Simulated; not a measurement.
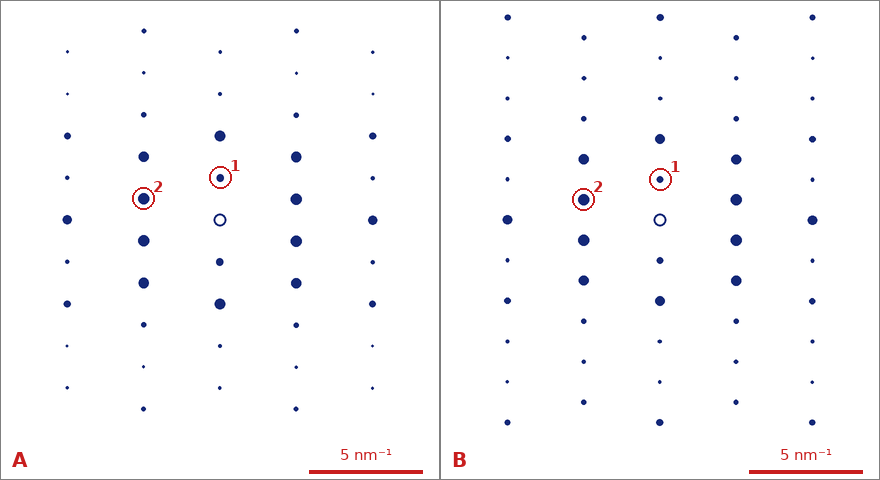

Kinematic electron diffraction patterns (120 kV, B = 0.5 Å², same scale) along [111] of the run's own cell, for the start and the end of one relaxation of CaSi with the program, DFT PBE, scalar-relativistic, plane waves, PAW. k mesh 8×8×8. The start is a known structure type, and the relaxation ends in the nearest stationary point of its symmetry, not necessarily the ground state. Spot 1 is -1 1 0 and spot 2 is -1 0 1 in both.

Start structure:

```
Ca Si
1.0
     2.10997   -5.57567    0.00000
     2.10997    5.57567    0.00000
     0.00000    0.00000    4.15816
Ca Si
2 2
Direct
  0.85475 0.14525 0.25000
  0.14525 0.85475 0.75000
  0.56400 0.43600 0.25000
  0.43600 0.56400 0.75000
```

Question: Which pattern belongs to the start structure, and which to the relaxed one?

Answer: B is the start: its cell gives d(1) = 5.576 Å, d(2) = 2.863 Å and an angle of 75.1°. A is the relaxed structure, with d(1) = 5.374 Å (-3.6 %), d(2) = 2.852 Å (-0.4 %) and 74.6°.

Question: What did the relaxation do to the structure and the energy?

Answer: The volume changed by -2.8 % to 23.78 Å³ an atom; with the mean shift removed, the atoms moved by up to 0.07 Å relative to the cell; the space group stayed Cmcm (No. 63); the free energy fell by 62 meV an atom. Relaxed cell: a = 5.834 Å, b = 5.834 Å, c = 3.899 Å, α = 90.00°, β = 90.00°, γ = 134.21°.

The PBE cell relaxation behind this (4 atoms in its input) needed 35 s of wall time on 2 threads of Arm Neoverse V2, with a peak memory of 0.47 GiB. Launch command: `dft run input.yaml --threads 2 --pin off --max-ram 2662MiB --backend cpu --events-out ev --progress --plain --runs-dir out`. The host was shared with other jobs. The program was a development build.
